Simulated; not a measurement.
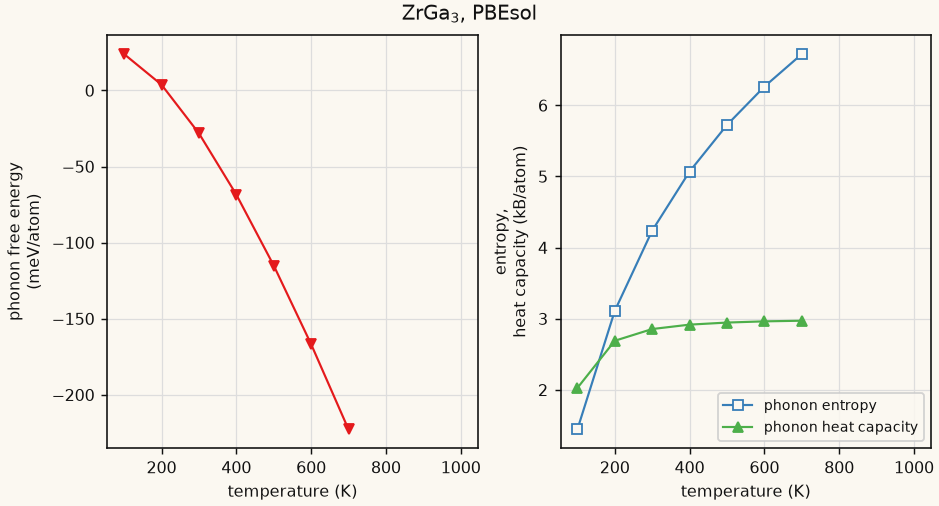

The figure shows the phonon free energy, phonon entropy and phonon heat capacity against temperature for ZrGa₃, space group I4/mmm (No. 139) (cell built by us, not taken from a database).

Structure:
```
Zr Ga
1.0
    -1.93153    1.93153    4.51570
     1.93153   -1.93153    4.51570
     1.93153    1.93153   -4.51570
Zr Ga
1 3
Cartesian
  0.0000 0.0000 0.0000
  0.0000 0.0000 4.5157
  0.0000 1.9315 2.2579
  1.9315 0.0000 2.2579
```

Calculation: plane-wave density functional theory, PAW datasets, Gaussian smearing 0.15 eV: harmonic lattice thermodynamics at fixed volume from displacements in the supercell given; kB is Boltzmann's constant. Level: PBEsol, no spin polarisation.

PAW set soft_2; wave cutoff 420 eV; k mesh of unit cell 12×12×12; supercell (2, 2, 2).

The points at temperature 800 K, 900 K and 1000 K are left out of the plot. What values does the calculation give there?

```
temperature (K)  phonon free energy (meV/atom)  phonon entropy (kB/atom)  phonon heat capacity (kB/atom)
            800                           -282                     7.118                           2.979
            900                           -345                     7.469                           2.983
           1000                           -411                     7.784                           2.986
```

Note: a metal or a gap under 0.1 eV, low and unstable modes depend on mesh and smearing.

The PBEsol phonon run behind this took 22 min (wall time) on 4 threads of Arm Neoverse V2, with a peak memory of 7.2 GiB. Command: `dft run input.yaml --threads 4 --pin off --max-ram 8192MiB --backend cpu --events-out ev --progress --plain --runs-dir out`. The host was shared, and the program was a development build.
